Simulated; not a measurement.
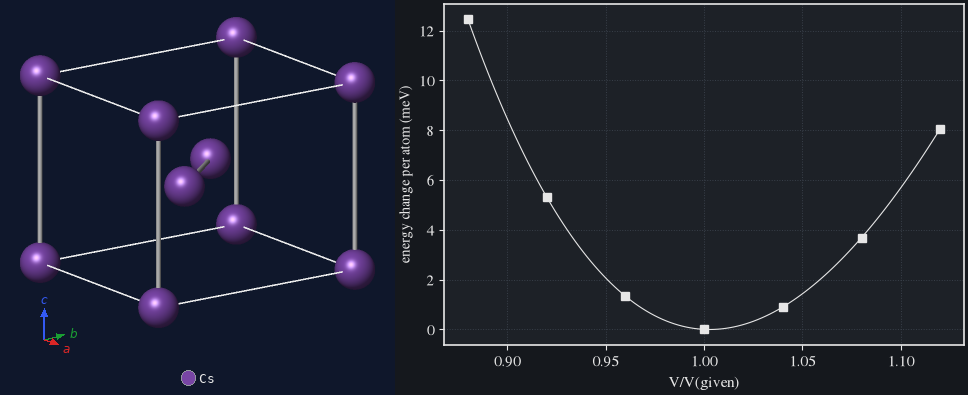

The picture above shows the energy change per atom against V/V(given) for Cs, space group P6/mmm (No. 191). The conventional cell is drawn beside the plot.

The given structure:
```
Cs
1.0
     8.59296    0.00000    0.00000
    -4.29648    7.44172    0.00000
     0.00000    0.00000    5.11477
Cs
3
Cartesian
  0.0000 0.0000 0.0000
  0.0000 4.9611 2.5574
  4.2965 2.4806 2.5574
```

Calculation: plane-wave DFT, scalar-relativistic PAW made under PBE with cores redone for the functional, no dispersion; the given relaxed cell is scaled uniformly, energy at zero smearing counts from the unscaled cell, pressure at the given Fermi-Dirac smearing is positive in compression. Level: PBEsol, no spin polarisation.

- wave cutoff: 420 eV
- smearing width: 0.1 eV
- k mesh: 5×5×7

V(given) is 109.02 Å³/atom.

From this curve and the settings, what does the calculation give for the pressure at the same points?

The pressure falls from 0.32 GPa at V/V(given) 0.88 to −0.18 GPa at 1.12, and changes sign near 1.00.

```
V/V(given)  pressure (GPa)
      0.88            0.32
      0.92            0.20
      0.96            0.09
      1.00            0.00
      1.04           -0.07
      1.08           -0.13
      1.12           -0.18
```

Cost: 7 timed runs behind this (PBEsol equation of state; inputs of 3 atoms) took 1.3 to 1.8 s of wall time each (median 1.5 s), on 2 threads of AMD EPYC 9R45 (Zen 5). Launch command: `dft run input.yaml --threads 2 --pin off --max-ram 5120MiB --backend cpu --events-out ev --progress --plain --runs-dir out`. The hosts were shared, so the times are rough. The program was a development build.
